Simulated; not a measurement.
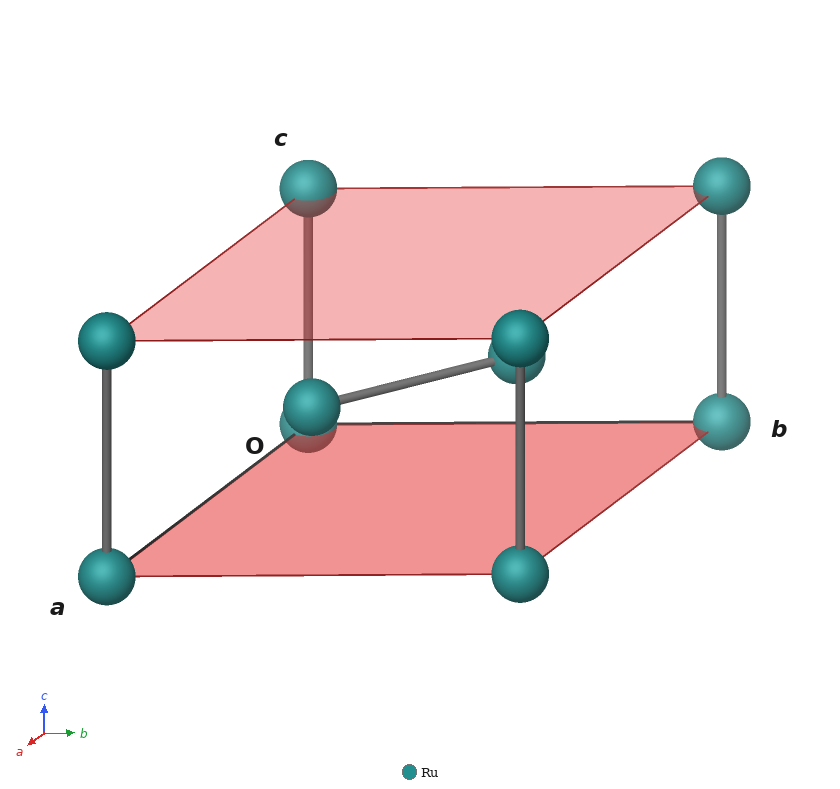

For Ru, the geometry relaxed with the program, DFT, r2SCAN, plane waves (500 eV) with PAW, scalar-relativistic; the starting structure was generated, so it need not be a known form of this composition: every member of one family of equally spaced planes, hx + ky + lz = a whole number, that cuts the unit cell is shaded (one member passes through the origin O). All values are computed from the atomic coordinates in the standard setting (tolerance 0.002 Å).

a = 4.239 Å, b = 4.239 Å, c = 2.664 Å, α = 90.00°, β = 90.00°, γ = 120.00°.

> Index the planes.

(0 0 1), in four indices (0 0 0 1); the opposite sign names the same planes. The member next to the origin meets the axes a never, b never, c at 1.

> What is the spacing?

d = 2.664 Å.

> Which atoms of the cell lie in these planes (within 0.03 Å)?

1 of the 3 Ru.

> The space group is P6/mmm, No. 191. How many reflections hkl are equivalent to this one (itself included), and does it occur?

2 reflections are equivalent in the Laue class 6/mmm. The space group allows the reflection.

The r2SCAN relaxation behind this (3 atoms in its input) took 2 min on 2 threads of Arm Neoverse V2, with a peak memory of 0.55 GiB. Launch command: `dft run input.yaml --threads 2 --pin off --max-ram 6144MiB --backend cpu --events-out ev --progress --plain --runs-dir out`. The host was shared with other jobs. The program was a development build.
